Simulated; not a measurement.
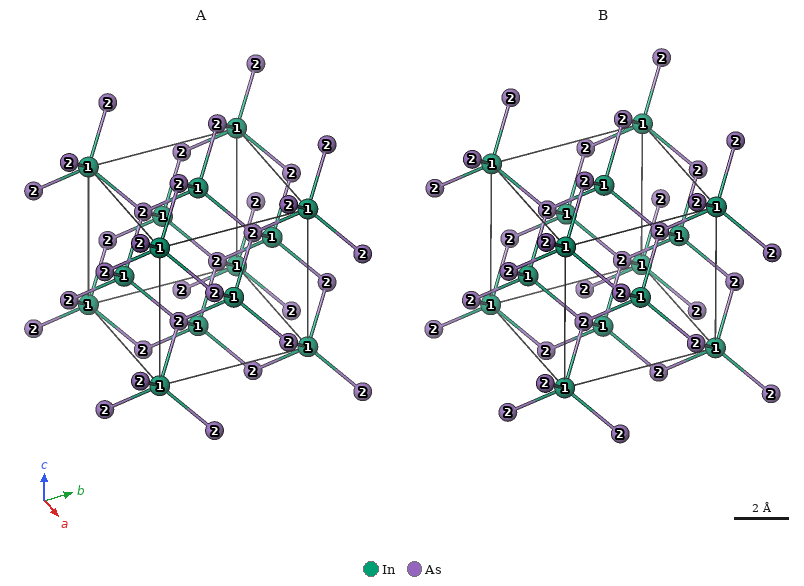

Two geometries of crystalline InAs (built on the zincblende type) at its r2SCAN-relaxed geometry: one is the relaxed structure, the other was perturbed away from it. Style: ball-and-stick. Shown: the conventional cell (4 times the calculation's cell), from a free direction. Lengths and directions refer to the drawn axes.

These are results of an electronic-structure code, DFT, r2SCAN, plane waves, PAW, not measurements. (plane-wave cutoff 500 eV; k-point mesh 8 × 8 × 8; occupations fermi dirac; smearing width 0.02 eV; no spin polarisation)

Q: Which is the distorted one, and what does the distortion cost?

A: Structure B is the perturbed one. The cell is strained by −1.5 % along [1 −1 1] and +2.5 % across it (volume +3.5 %). The atoms and the free axis were relaxed with r2SCAN under that strain, and this is a single point on that geometry. Some distances before and after: As–In 2.645 → 2.652 to 2.686 Å. The space group (tolerance 0.01 Å) goes from F-43m (No. 216) to R3m (No. 160). The energy rises by 12.5 meV per atom. The pressure goes from 0.0 to −1.8 GPa. The principal stresses (compression positive) are 0.0 GPa along [1 −1 1] and −2.7 GPa across it. The forces stay under 0.01 eV/Å.

Cost: of two timed runs behind this (r2SCAN single point; inputs of 2 atoms), the shorter needed 8.6 s of wall time and the longer 17 s, on 2 threads of Arm Neoverse N1. Launch command: `dft run input.yaml --threads 2 --pin off --max-ram 2211MiB --backend cpu --events-out ev --progress --plain --runs-dir out`. The hosts were shared, so the times are rough. The program was a development build.
